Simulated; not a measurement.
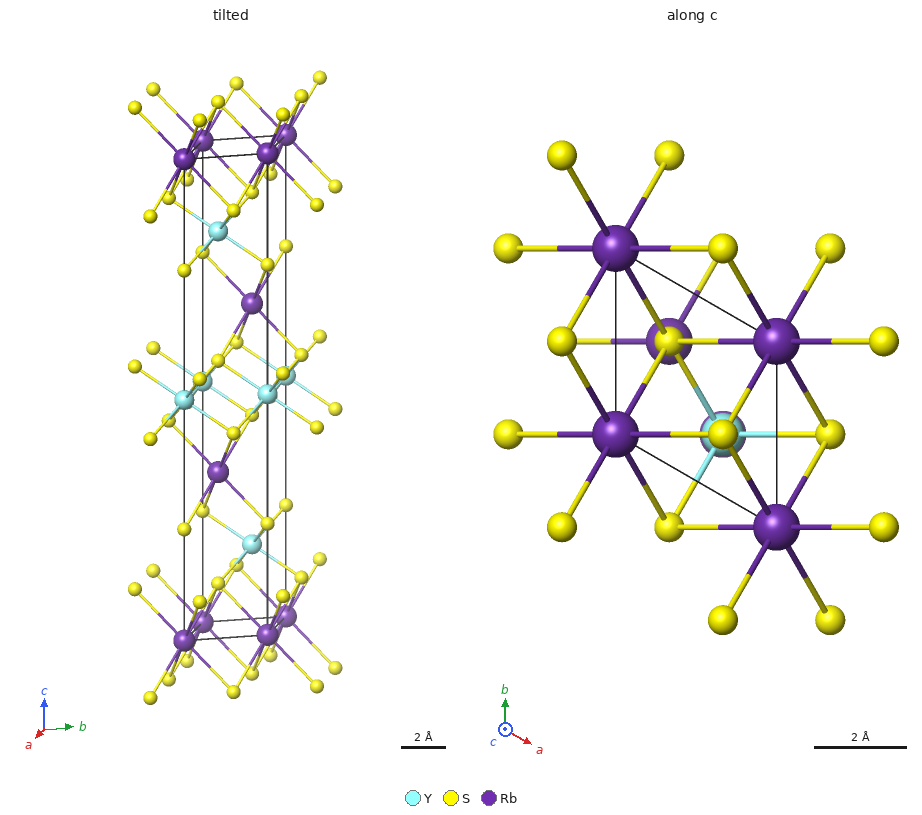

Drawn in the ball-and-stick manner and seen slightly off an axis and along the c axis. The conventional unit cell is drawn as a box. Some neighbours outside the box are added. Cell: a = 4.06 Å, b = 4.06 Å, c = 22.87 Å, α = 90.00°, β = 90.00°, γ = 120.00°.

The picture shows a generated cell, made by putting these elements into a known structure type (the compound may or may not exist in this form); the geometry isn't optimised. It was the input of a calculation with the program.

> Characterise what is shown.

This is RbYS2. Symmetry: R-3m (No. 166), rhombohedral (trigonal R) lattice. Prototype: α-NaFeO₂ type. Atoms per cell: 12 (3 Rb, 3 Y, 6 S). The coordination shell of Y holds six S in an octahedral arrangement at about 2.8 Å. About every S there are three Y and three Rb in a distorted octahedral arrangement (about 2.8 Å to Y, 3.3 Å to Rb). The Rb atoms are each bonded to six S in a distorted octahedral arrangement at about 3.3 Å. With all bonds counted the structure is a three-dimensional framework. Leaving out the bonds to Rb, what remains is YS2 layers parallel to (001).

Level of theory and settings: DFT, PAW plane waves, PBE, a basis cut at 420 eV, k-points about 0.26 Å⁻¹ apart, Fermi-Dirac smearing of 0.028 eV, no spin polarisation.

> How large a gap does the method give, if there is one?

A semiconductor at this level, with a gap of 2.36 eV on the k-mesh.

> What does a Bader analysis give?

Rb +0.78 e; Y +1.96 e; S -1.37 e.

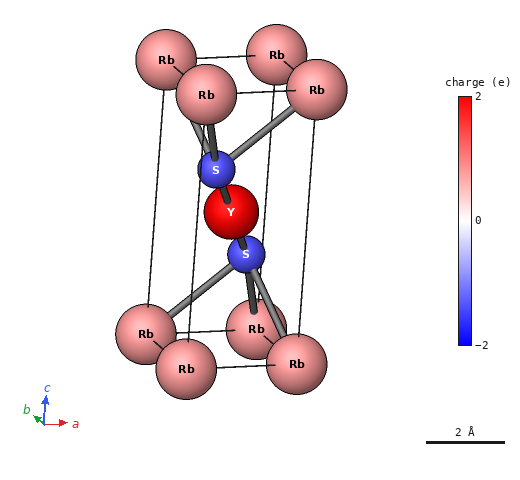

The atoms coloured by those charges. The run's cell of 4 atoms is drawn, so axes and origin can differ from the first picture.

> Are forces and stress small enough to call this relaxed?

No. The largest force is 0.03 eV/Å. The pressure is 0.7 GPa, so the cell would expand.

Timing: the run behind this (4 atoms in its input) took 26 s on one thread (processor not recorded). The program was a development build.
